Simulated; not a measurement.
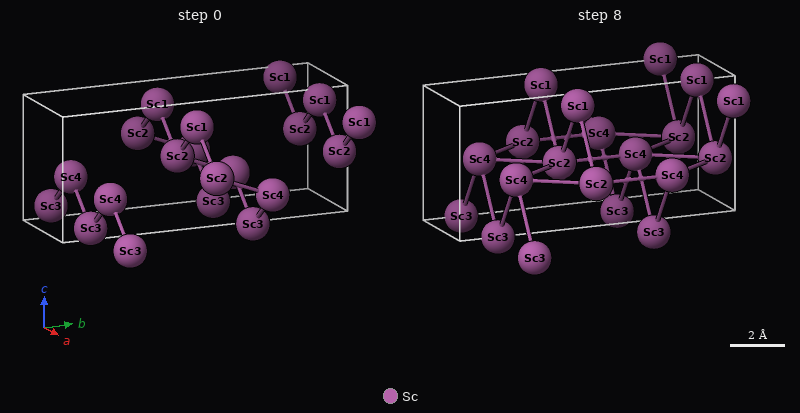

The structure of solid Sc (built on the black phosphorus_64 type) (coarse preliminary run) before (left) and after (right) a relaxation, at one scale.

Style: ball-and-stick. Shown: the conventional cell (2 times the calculation's cell), repeated 2 × 1 × 1 with one cell outlined, slightly off an axis. Lengths and directions refer to the drawn axes.

Case: black phosphorus type (Cmce, No. 64).

These are results of DFT PBE, scalar-relativistic, plane waves, PAW, not measurements. Set-up: plane-wave cutoff 420 eV; k-point mesh 6 × 6 × 4; occupations gaussian; smearing width 0.1 eV; no spin polarisation; cell and atoms relaxed; force threshold 0.04 eV/Å; at most 70 steps.

Question: Describe what moved and what it gained.

Answer: Over 7 accepted moves (8 points after the start) the energy falls by 5.541 eV per cell of the calculation. The largest force component goes from 2 to 0.0048 eV/Å. Pressure: 0.12 GPa at the start and 0.07 GPa at the end. The SCF was repeated once at an unchanged geometry on a basis and grid sized afresh for the cell, which shifted the energy by 0.4 meV per cell of the calculation at most. The largest moves relative to the cell, 0.65 Å, are those of Sc1, Sc2, Sc3 and Sc4. Sc4 goes along [0 1 2]. The volume changes by −3.9 %, with a 3.680 → 3.414 Å (−7.2 %), b 11.675 → 11.277 Å (−3.4 %), c 4.870 → 5.226 Å (+7.3 %). Among the contacts that change: Sc1–Sc3 4.093 → 3.042 Å, Sc1–Sc2 2.411 → 3.121 Å, Sc1–Sc3 (another image) 2.450 → 3.120 Å, Sc1–Sc2 (another image) 3.789 → 3.121 Å. New near contacts form: Sc1–Sc2 (3.79 → 3.12 Å), Sc1–Sc3 (4.09 → 3.04 Å), Sc2–Sc4 (4.09 → 3.04 Å), Sc3–Sc4 (3.79 → 3.12 Å). Among the angles between lasting bonds that change: Sc2–Sc1–Sc2 99.5° → 66.3°, Sc2–Sc1–Sc3 103.4° → 90.0°. The space group (tolerance 0.01 Å) goes from Cmce (No. 64) to Fmmm (No. 69).

Timing: the PBE cell relaxation behind this (4 atoms in its input) took 64 s (wall time) on one thread (processor not recorded). The program was a development build.
